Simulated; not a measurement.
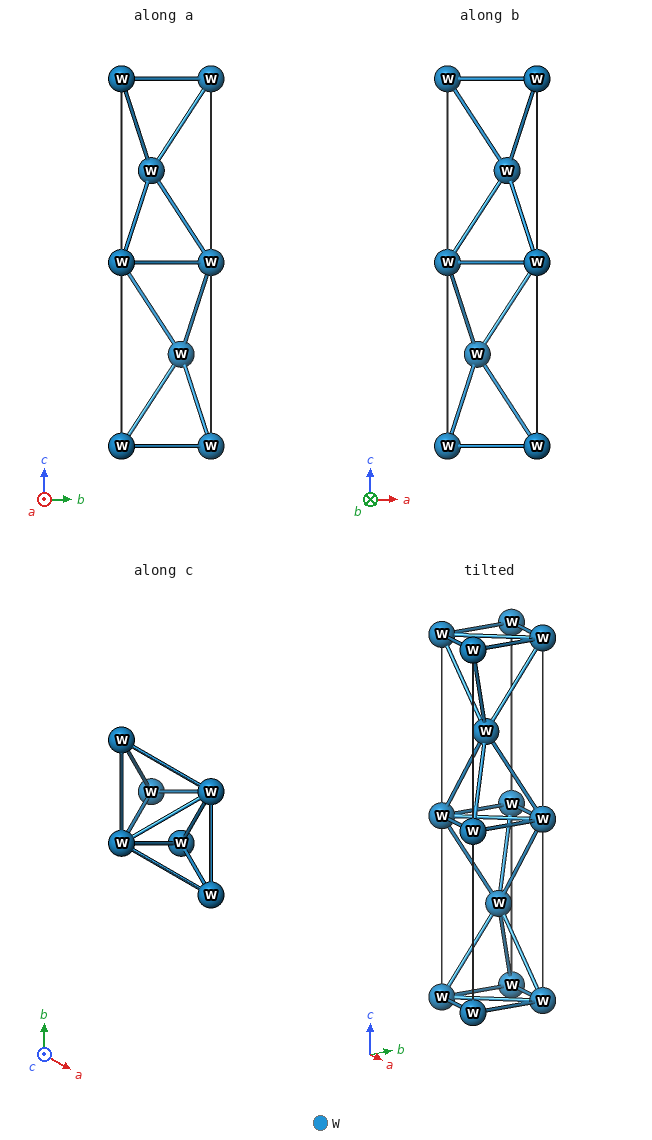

View along the a axis, along the b axis, along the c axis and slightly off an axis, drawn as a ball-and-stick model. The frame is the conventional unit cell; atoms at its boundary are shown with their periodic copies.

Lattice parameters: a = 2.7274 Å, b = 2.7274 Å, c = 9.6984 Å, α = 90.000°, β = 90.000°, γ = 120.000°.

Question: Transcribe the picture into a CIF in P1 with every atom of the cell.

Answer:
```cif
data_structure
_symmetry_space_group_name_H-M 'P 1'
_symmetry_Int_Tables_number 1
_cell_length_a 2.7274
_cell_length_b 2.7274
_cell_length_c 9.6984
_cell_angle_alpha 90.000
_cell_angle_beta 90.000
_cell_angle_gamma 120.000
_cell_volume 62.48
loop_
_atom_site_label
_atom_site_type_symbol
_atom_site_fract_x
_atom_site_fract_y
_atom_site_fract_z
_atom_site_occupancy
W1 W 0.0000 0.0000 0.0000 1
W2 W 0.0000 0.0000 0.5000 1
W3 W 0.3333 0.6667 0.2500 1
W4 W 0.6667 0.3333 0.7500 1
```

It goes back to a structure type filled with this element by a generator (whether the element takes this form wasn't checked). Earlier steps of the study may have refined or changed the cell and positions. It was run through an electronic-structure code as a DFT input.

At this level of theory the cell isn't at rest (compressed, at 13 GPa), so its distances can differ from those at equilibrium, the more so the softer the solid.

The r2SCAN equation of state behind this (4 atoms in its input) took 21 s (wall time) on one thread of Intel Xeon Platinum 8259CL (Skylake/Cascade Lake). Launch command: `dft run input.yaml --threads 1 --pin off --max-ram 3584MiB --backend cpu --events-out ev --progress --plain --runs-dir out`. The host was shared, so the time is rough. The program was a development build.
